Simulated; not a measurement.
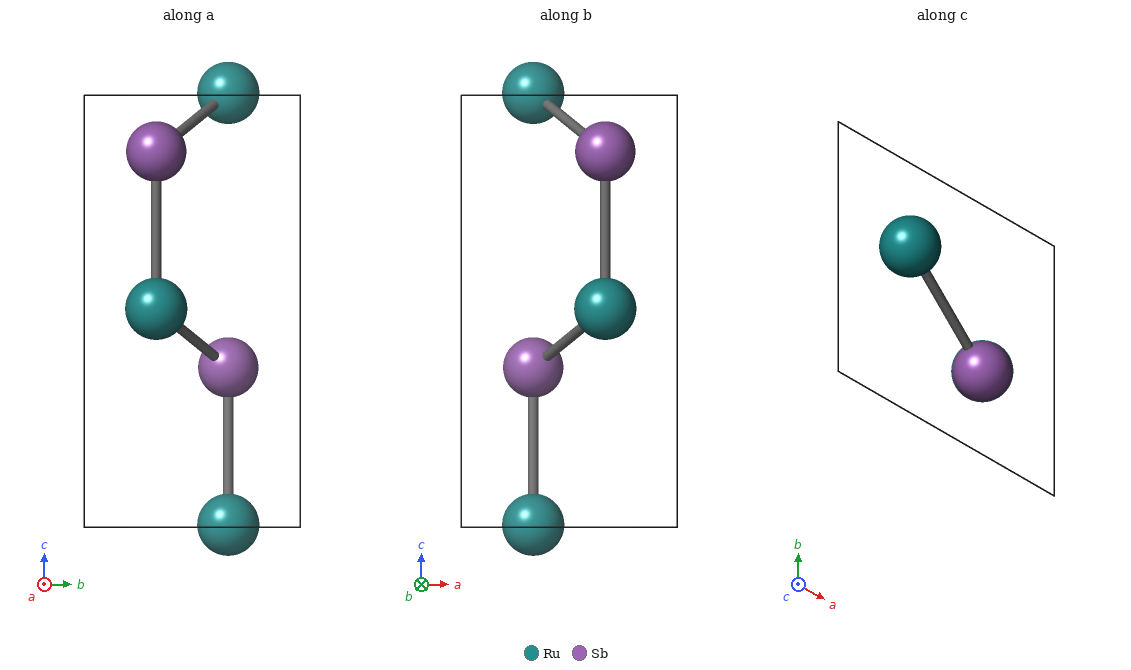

Shown here is a ball-and-stick view of the crystal, taken along the a axis, along the b axis and along the c axis. The parallelepiped is the conventional unit cell.

Lattice parameters: a = 4.093 Å, b = 4.093 Å, c = 7.081 Å, α = 90.00°, β = 90.00°, γ = 120.00°. Put a along x and b in the xy plane.

Question: Set out the cell and atoms as a POSCAR file, with free fractional coordinates to two decimals.

Answer:
```
Ru Sb
1.0
     4.093    0.000    0.000
    -2.047    3.545    0.000
     0.000    0.000    7.081
Ru Sb
2 2
Direct
  0.3333 0.6667 0.01
  0.6667 0.3333 0.51
  0.3333 0.6667 0.37
  0.6667 0.3333 0.87
```

It goes back to a structure type filled with these elements by a generator (whether the compound takes this form wasn't checked). Earlier steps of the study may have refined or changed the cell and positions. A calculation with the program used it as input.

Timing: the run behind this (4 atoms in its input) took 78 s of wall time on one thread (processor not recorded). The program was a development build.
